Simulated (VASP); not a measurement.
## Electronic structure of CsH in real space

```yaml
crystal:
  lattice:
    - [-6.99035, 0.00000, 0.00000]
    - [0.00000, 0.00000, 7.01621]
    - [0.00000, 6.99035, 0.00000]
  atoms:
    - { symbol: Cs, position: [0.00000, 0.00000, 0.00000] }
    - { symbol: Cs, position: [0.50000, 0.00000, 0.50000] }
    - { symbol: Cs, position: [0.50000, 0.50000, 0.00000] }
    - { symbol: Cs, position: [0.00000, 0.50000, 0.50000] }
    - { symbol: H, position: [0.75000, 0.25000, 0.25000] }
    - { symbol: H, position: [0.25000, 0.25000, 0.75000] }
    - { symbol: H, position: [0.25000, 0.75000, 0.25000] }
    - { symbol: H, position: [0.75000, 0.75000, 0.75000] }
```

Space group I-4m2; a generated structure, not necessarily the stable one; changed on purpose from its base cell (uniaxial z strain +0.4%).

All numbers below come from VASP 6.6.1, Kohn-Sham DFT of a periodic cell, r2SCAN, VASP PAW PBE potentials, recommended.

In a PAW calculation such maps are meaningful between the atoms, not at the nuclei.

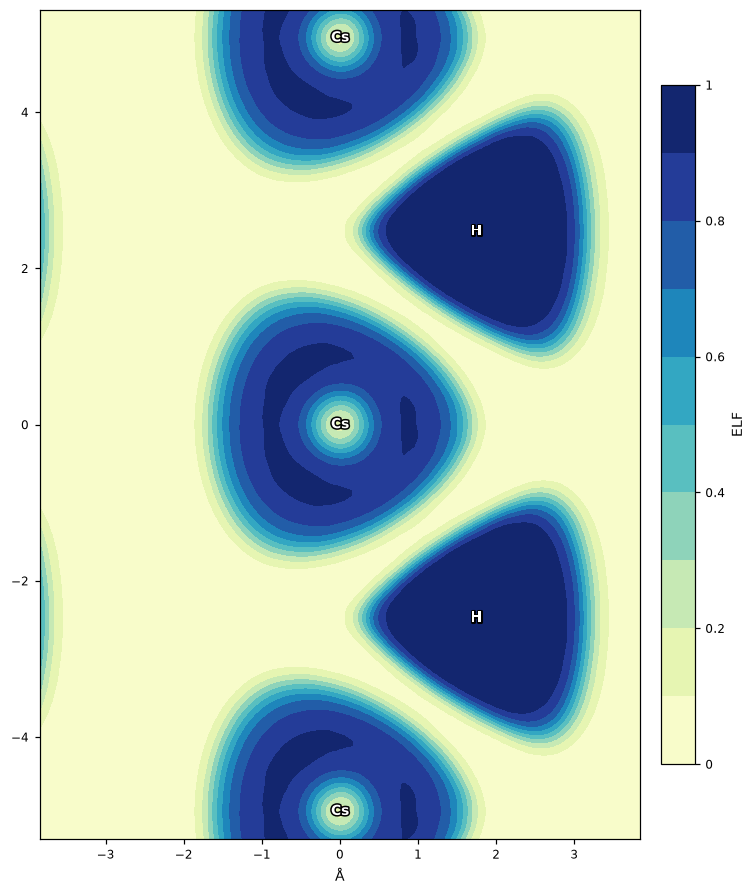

Figure 1. Electron localisation function on the (110) plane of the standardised cell.

Q: Interpret the plot.

A: The section cuts through Cs and H sites. Cs–H (3.03 Å): the ELF climbs to about 1 towards the hydrogen. The features right at Cs lie inside the PAW spheres, where the map follows smoothed inner orbitals and isn't to be read closely.

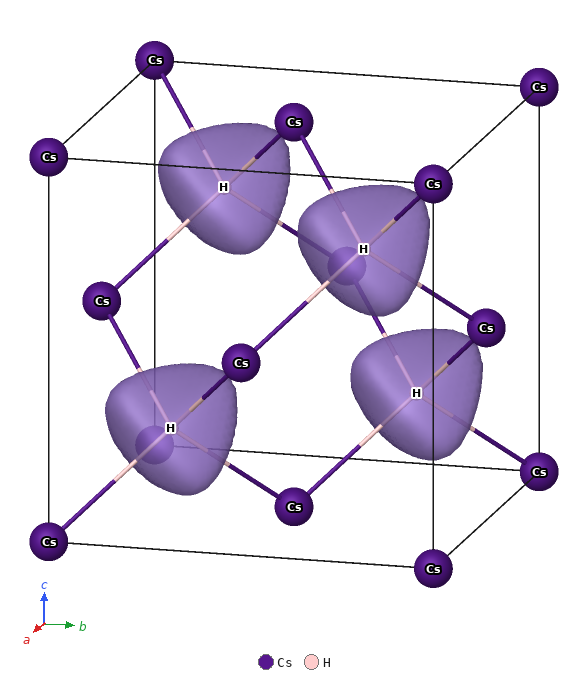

Figure 2. Isosurface of the electron localisation function at 0.9 (purple), seen slightly off an axis. Core shells and regions of very low density are left out. Sticks mark near contacts.

Q: Where are the electrons localised?

A: At this value the surface marks out four regions around hydrogen nuclei, counted in one cell of 8 atoms. Any copies at cell faces, edges or corners count once.

Q: Does the calculation make it a metal, or give it a gap?

A: It is gapped, with a Kohn–Sham gap of 3.1 eV on the k-point mesh (the band edges may lie off the mesh, which would make the gap smaller).

Run time: the r2SCAN single point behind this (2 atoms in its input) took 87 s of wall time on one MPI rank of AMD EPYC 9R45 (Zen 5). Launch command: `mpirun -np 1 vasp_std > vasp.out`. The host was shared with other jobs.
